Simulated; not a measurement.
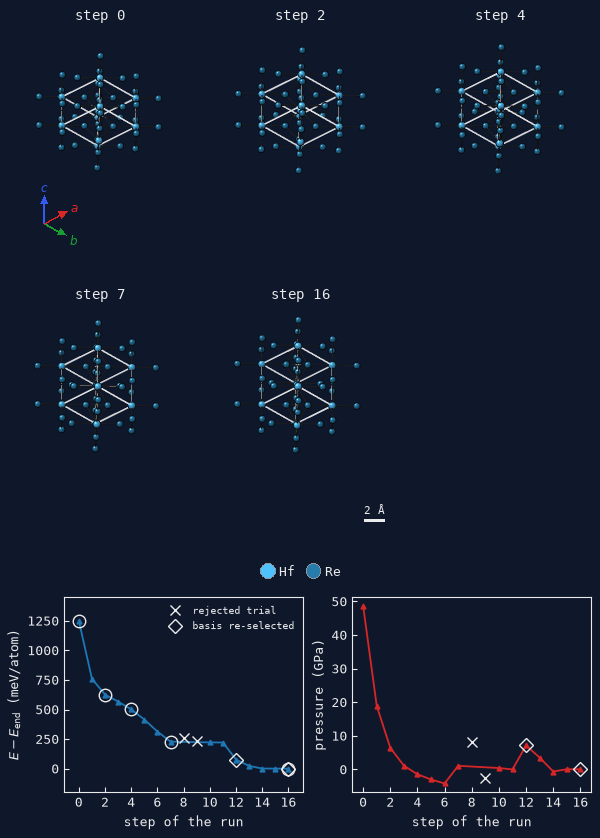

Frames of a relaxation of a crystal of HfRe2 (built on the rutile_136 type) (coarse preliminary run), marked on the history of the run. The picture is a ball-and-stick view of the cell of the calculation, seen from a free direction.

Case: rutile type (P4_2/mnm, No. 136).

These are results of DFT PBE, scalar-relativistic, plane waves, PAW, not measurements. Set-up: plane-wave cutoff 420 eV; k-point mesh 4 × 4 × 6; occupations gaussian; smearing width 0.1 eV; no spin polarisation; cell and atoms relaxed; force threshold 0.04 eV/Å; at most 70 steps.

Describe the path.

After 12 accepted moves (16 points after the start) the energy has fallen by 1250 meV per atom. The largest force component goes from 1.9 to 0.0084 eV/Å. Pressure: 48.65 GPa at the start and 0.05 GPa at the end. The line search rejected the trial steps at points 8, 9 of the run, counted from 0. At 2 points the geometry stayed and the basis and grid were re-selected for the new cell (energy shift of 144 meV per atom at most each time). The largest moves relative to the cell, 0.30 Å, are those of Re atoms. Hf stays in place. The drawn cell changes as follows: a = b 5.483 → 5.223 Å (−4.8 %), c 3.532 → 4.992 Å (+41.4 %); the volume changes by +28.2 %. Among the contacts that change: Re–Re 3.009 → 2.258 Å, Hf–Re 2.320 → 2.740 Å, Hf–Re 2.373 → 2.564 Å. Among the angles between lasting bonds that change: Hf–Re–Hf 99.1° → 131.3°, Re–Hf–Re 99.1° → 131.3°, Hf–Re–Hf 130.4° → 114.3°. The space group stays P4_2/mnm (No. 136). Cost: 6.7 min on 1 thread of Arm Neoverse N1, on a shared host, peak memory 0.51 GiB. Energy changes below include the shifts from bases selected anew. From step 0 to 2: Re atoms move most (0.03 Å), volume +20.3 %, energy −624 meV per atom. From step 2 to 4: Re atoms move most (0.09 Å), volume +4.3 %, energy −125 meV per atom. From step 4 to 7: Re atoms move most (0.22 Å), volume −4.2 %, energy −273 meV per atom. From step 7 to 16: Re atoms move most (0.03 Å), volume +6.7 %, energy −228 meV per atom.

```
step  E − E(0), meV/atom  largest force component, eV/Å  pressure, GPa  volume, Å³/atom                      note
   0                0.00                         1.8866          48.65           17.698                          
   1             -490.38                         0.4468          18.91           19.833                          
   2             -624.47                         0.0353           6.42           21.289                          
   3             -682.93                         0.2782           1.13           21.998                          
   4             -749.34                         0.4707          -1.45           22.209                          
   5             -835.32                         0.6887          -2.99           22.194                          
   6             -937.03                         1.0177          -4.17           22.057                          
   7            -1022.01                         0.0139           1.09           21.278                          
   8             -995.16                         0.1315           8.22           20.896                  rejected
   9            -1017.98                         0.6222          -2.45           21.786                  rejected
  10            -1028.40                         0.0086           0.42           21.530                          
  11            -1029.29                         0.0065           0.01           21.679                          
  12            -1173.43                         0.0406           7.15           21.679  same geometry, new basis
  13            -1227.12                         0.0830           3.52           22.157                          
  14            -1249.55                         0.0237          -0.61           22.820                          
  15            -1249.86                         0.0085           0.06           22.696                          
  16            -1250.49                         0.0084           0.05           22.696  same geometry, new basis
```
